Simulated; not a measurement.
System: TaO₂, space group P6mm, 3 atoms in the cell.

Space group P6mm (No. 183). a = 3.662 Å, b = 3.662 Å, c = 3.216 Å, α = 90.00°, β = 90.00°, γ = 120.00°
```
atom  site  symmetry       x       y       z
  Ta    1a       6mm  0.0000  0.0000  0.4539
   O    2b       3m.  0.3333  0.6667  0.4978
```

DFT PBE, scalar-relativistic, plane waves, PAW, no spin polarisation, 12×12×14 k mesh.

Predict the main features of the band structure and density of states. The path is Γ–M–K–Γ–A–L–H–A|L–M|H–K.

A metal: 2 bands cross the Fermi level along this path. Bands cross the Fermi level on M–K, K–Γ, Γ–A, L–H, H–A, L–M and H–K, and not on Γ–M and A–L. At L the nearest levels lie 1.23 eV below and 0.15 eV above the Fermi level. The density of states at the Fermi level is about 0.55 per eV and cell (mean within 0.25 eV), or 0.18 per atom.

The structure is an invented one, so it need not be a known or stable phase. The electron count is odd and the run has no spin polarisation, so a magnetic state may lie lower. Spin-orbit coupling is left out, which matters for Ta.

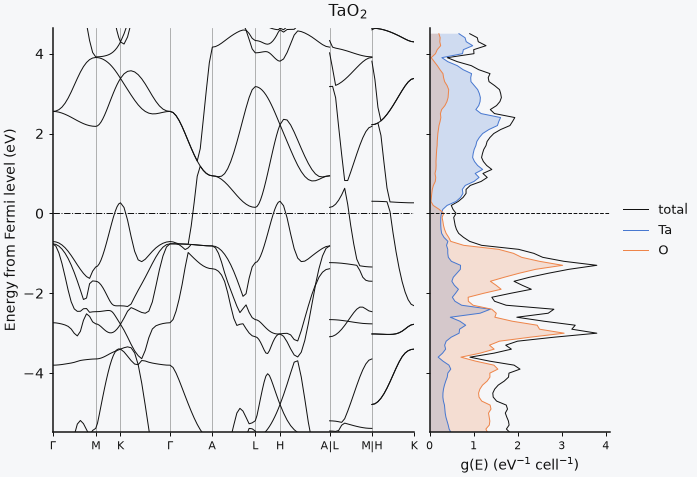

Band structure and density of states. Energies are counted from the Fermi level. The partial curves are projected on Löwdin-orthogonalised atomic shells.

A run of the PBE single point behind this (3 atoms in its input) took 84 s of wall time on one thread of Intel Xeon Platinum 8259CL (Skylake/Cascade Lake), with a peak memory of 0.44 GiB. Command: `dft run input.yaml --threads 1 --pin off --max-ram 2560MiB --backend cpu --events-out ev --progress --plain --runs-dir out`. The host was shared, so the time is rough. The program was a development build.
